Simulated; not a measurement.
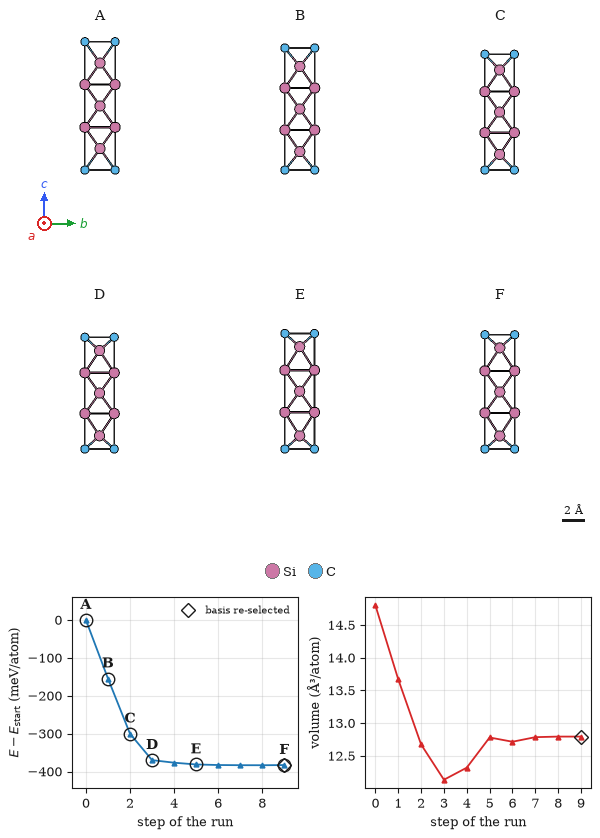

Frames of a relaxation of a crystal of Si5C (a generated structure, set up in P4/mmm) (coarse preliminary run), marked on the history of the run. A ball-and-stick model of the cell of the calculation, seen along the a axis.

Method: DFT PBE, scalar-relativistic, plane waves, PAW. Set-up: plane-wave cutoff 420 eV; k-point mesh 6 × 6 × 2; occupations gaussian; smearing width 0.1 eV; no spin polarisation; cell and atoms relaxed; force threshold 0.04 eV/Å; at most 70 steps.

Q: Describe the path.

A: After 8 accepted moves (9 points after the start) the energy has fallen by 383 meV per atom. The largest force component goes from 1.2 to 0.0018 eV/Å. Pressure: −8.84 GPa at the start and −0.06 GPa at the end. At 1 point the geometry stayed and the basis and grid were re-selected for the new cell (energy shift of 0.4 meV per atom at most each time). The largest moves relative to the cell, 0.54 Å, are those of Si atoms. C stays in place. Cell: a = b 2.756 → 2.715 Å (−1.5 %), c 11.692 → 10.416 Å (−10.9 %). Volume −13.5 %. Some distances before and after: Si–Si 3.897 → 2.383 Å, C–Si 2.756 → 2.259 Å, Si–Si 2.756 → 2.847 Å, Si–Si 2.756 → 2.715 Å. The space group stays P4/mmm (No. 123). Cost: 53 s on 1 thread of Intel(R) Xeon(R) Processor @ 2.50GHz (Skylake/Cascade Lake), with other jobs on the host, peak memory 0.38 GiB. Energy changes below include the shifts from bases selected anew. From step 0 to 1: Si atoms move most (0.18 Å), volume −7.6 %, energy −154 meV per atom. From step 1 to 2: Si atoms move most (0.17 Å), volume −7.3 %, energy −146 meV per atom. From step 2 to 3: Si atoms move most (0.17 Å), volume −4.3 %, energy −69.7 meV per atom. From step 3 to 5: Si atoms move most (0.05 Å), volume +5.3 %, energy −11.5 meV per atom. From step 5 to 9: Si atoms move most (0.02 Å), volume +0.1 %, energy −1.6 meV per atom.

```csv
step,"E − E(0), meV/atom","largest force component, eV/Å","pressure, GPa","volume, Å³/atom",note
0,0.00,1.2390,-8.84,14.799,
1,-154.44,1.4722,-5.88,13.668,
2,-300.06,1.4212,-1.28,12.674,
3,-369.78,0.3818,5.69,12.134,
4,-376.59,0.1704,4.53,12.320,
5,-381.23,0.0647,0.20,12.781,
6,-382.73,0.0168,0.52,12.716,
7,-383.18,0.0512,0.05,12.786,
8,-383.28,0.0019,-0.01,12.794,
9,-382.85,0.0018,-0.06,12.794,"same geometry, new basis"
```

Limits of the set-up: the k-point mesh may be coarse for a cell with partly filled bands.
